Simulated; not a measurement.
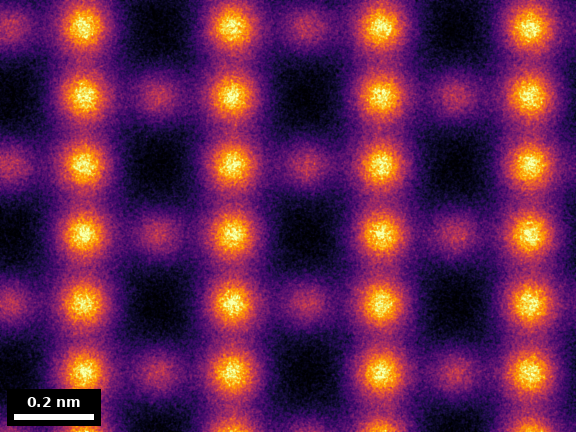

Integrated-DPC-like image of a crystal. Simulated as the projected potential of neutral atoms (B = 0.5 Å²) blurred by a 0.74 Å probe, the thin-sample limit of integrated differential phase contrast. Shot noise was added.

### What two-dimensional lattice does the image show, and how large is its cell?

The pattern repeats on a centred rectangular net of 3.5 × 7.5 Å.

### Which plane group does this projection have?

c2mm: perpendicular mirror lines on a centred net, with further twofold points between them.

### How many columns does the smallest repeating cell hold, and how many levels of brightness?

3 columns in the primitive cell of 13.1 Å², with 2 levels of brightness (about 100, 50 % of the brightest, counted from the darkest point).

The crystal is Si (Cmmm, No. 65) seen along [101]. Atomic positions: the end point of a relaxation with DFT PBE, scalar-relativistic, plane waves, PAW; the starting structure was generated, so it need not be a known form of this composition.

Run time: the PBE cell relaxation behind this (5 atoms in its input) took 2.4 min (wall time) on one thread (processor not recorded). The program was a development build.
